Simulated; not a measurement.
Consider InSb.

The calculation's input:

```
crystal:
  lattice:
    - [4.6307578437, 0.0, 0.0]
    - [-2.3153789219, 4.0103539314, 0.0]
    - [0.0, 0.0, 15.1787633328]
  atoms:
    - { symbol: In, position: [0.0, 0.0, 0.0003352779] }
    - { symbol: In, position: [0.3333333333, 0.6666666667, 0.2499296695] }
    - { symbol: In, position: [0.0, 0.0, 0.5003352779] }
    - { symbol: In, position: [0.6666666667, 0.3333333333, 0.7499296695] }
    - { symbol: Sb, position: [0.0, 0.0, 0.187078746] }
    - { symbol: Sb, position: [0.3333333333, 0.6666666667, 0.4376563067] }
    - { symbol: Sb, position: [0.0, 0.0, 0.687078746] }
    - { symbol: Sb, position: [0.6666666667, 0.3333333333, 0.9376563067] }
kpoints:
  mp_grid: { grid: [6, 6, 2] }
  band_path:
    path:
      - [[0.0, 0.0, 0.0], [0.5, 7.097671968492e-18, -2.963878907982e-34], [0.3333333333333, 0.3333333333333, -5.927757815922e-34], [0.0, 0.0, 0.0], [1.253790219825e-62, 4.620492545432e-51, 0.5], [0.5, 7.097671968492e-18, 0.5], [0.3333333333333, 0.3333333333333, 0.5], [1.253790219825e-62, 4.620492545432e-51, 0.5]]
      - [[0.5, 7.097671968492e-18, 0.5], [0.5, 7.097671968492e-18, -2.963878907982e-34]]
      - [[0.3333333333333, 0.3333333333333, 0.5], [0.3333333333333, 0.3333333333333, -5.927757815922e-34]]
    npoints: 10
hamiltonian:
  xc: pbe
scf:
  occupations: { method: fermi_dirac, width: 0.02 }
  n_extra_bands: 6
output:
  forces: true
  stress: true
  eigenvalues: true
  write_density: true
  write_potential: true
  elf: true
  volumetric_format: npy
```

Command:

```sh
dft run input.yaml --threads 2 --pin off --max-ram 20275MiB --backend cpu --events-out ev --progress --plain --runs-dir out
```

Below, planes, directions and counts refer to the conventional cell (a = 4.63 Å, b = 4.63 Å, c = 15.18 Å, α = 90.00°, β = 90.00°, γ = 120.00°).

Space group P6₃mc; started from the 4H polytype prototype, which need not be the ambient phase.

Theory: DFT, PBE, plane waves, PAW.

**What will maps of the valence pseudo-density and electron localisation function show?**

In–Sb (2.83 Å): ρ is about 0.35 e/Å³ halfway; the ELF peaks at about 0.65 between the atoms.

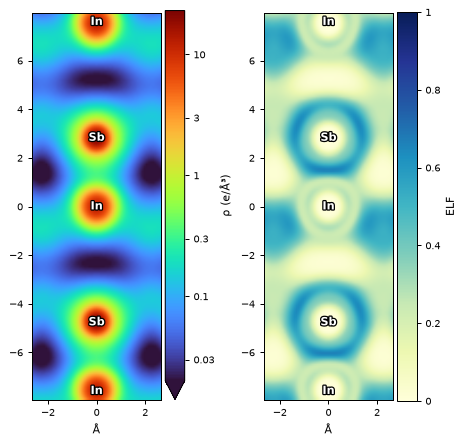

Computed valence pseudo-density and electron localisation function on the (010) plane of the conventional cell, in this order. 

The PBE band structure behind this (8 atoms in its input) took 33 s of wall time on 2 threads of AMD EPYC 7R13 (Zen 3), with a peak memory of 1.4 GiB. The host was shared, and the program was a development build.
